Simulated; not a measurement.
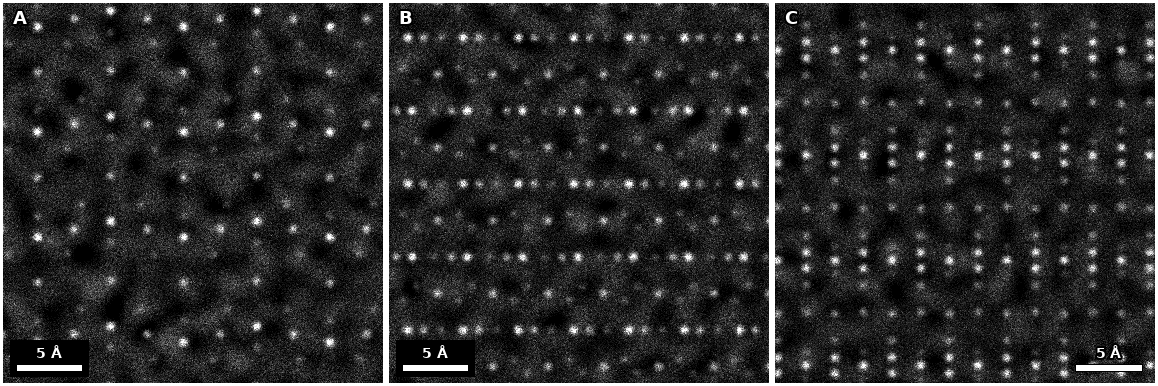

Three views of CsCeHgSe3 (Cmcm, No. 63) along different zone axes. Simulation: incoherent imaging, intensity Z^1.8 per atom, probe width 0.51 Å, thin sample. Shot noise and the speckle of an amorphous layer were added. Atomic positions: coordinates from a relaxation with the program, DFT, PAW plane waves, pbe; the starting structure was generated, so it need not be a known form of this composition.

Space group Cmcm (No. 63). a = 4.456 Å, b = 16.351 Å, c = 11.367 Å, α = 90.00°, β = 90.00°, γ = 90.00°
| atom | site | symmetry | x | y | z |
| --- | --- | --- | --- | --- | --- |
| Ce | 4a | 2/m.. | 0.0000 | 0.0000 | 0.0000 |
| Hg | 4c | m2m | 0.0000 | 0.4624 | 0.2500 |
| Cs | 4c | m2m | 0.5000 | 0.2461 | 0.2500 |
| Se | 4c | m2m | 0.0000 | 0.0636 | 0.2500 |
| Se | 8f | m.. | 0.0000 | 0.3813 | 0.0477 |

Match the panels to the zone axes [001], [100] and [110].

Answer. A is [100]: projected cell 8.18 × 11.37 Å, 90°, plane group p2mg. B is [110]: projected cell 4.30 × 11.37 Å, 90°, plane group p2mg. C is [001]: projected cell 4.46 × 8.47 Å, 105°, plane group c2mm.

Timing: the run behind this (12 atoms in its input) needed 3.8 min of wall time on 2 threads of Arm Neoverse V2. Command: `dft run input.yaml --threads 2 --pin off --max-ram 3584MiB --backend cpu --events-out ev --progress --plain --runs-dir out`. The host was shared, and the program was a development build.
